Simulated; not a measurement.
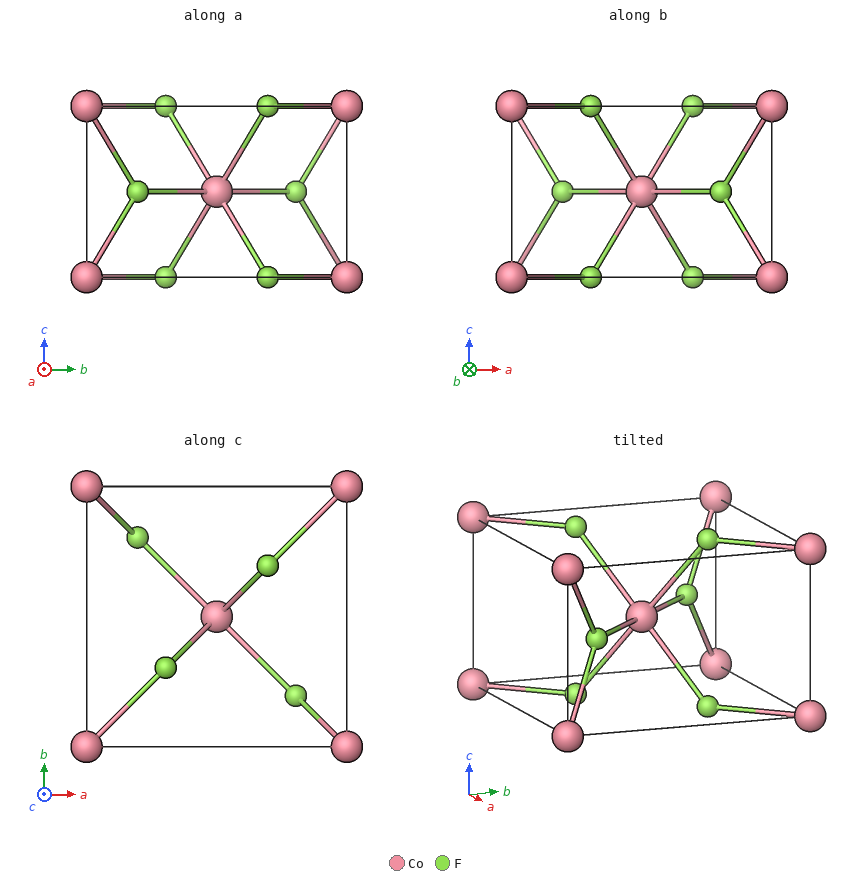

Drawn in the ball-and-stick manner and seen along the a axis, along the b axis, along the c axis and slightly off an axis. The lines enclose the conventional unit cell; boundary atoms appear with their images.

Lattice parameters: a = 4.899 Å, b = 4.899 Å, c = 3.220 Å, α = 90.00°, β = 90.00°, γ = 90.00°.

Write down what is shown as a table of Wyckoff sites, with free fractional coordinates to two decimals.

Answer. Space group P4_2/mnm (No. 136).
| atom | site | x | y | z |
| --- | --- | --- | --- | --- |
| Co | 2a | 0.00 | 0.00 | 0.00 |
| F | 4f | 0.30 | 0.30 | 0.00 |

The picture shows a generated cell, made by putting these elements into a known structure type (the compound may or may not exist in this form); the geometry isn't optimised. An electronic-structure calculation with the program was run on it.

At this level of theory the cell isn't at rest (stretched, at -10 GPa), so its distances can differ from those at equilibrium, the more so the softer the solid.

Cost: the run behind this (6 atoms in its input) needed 48 s of wall time on one thread (processor not recorded). The program was a development build.
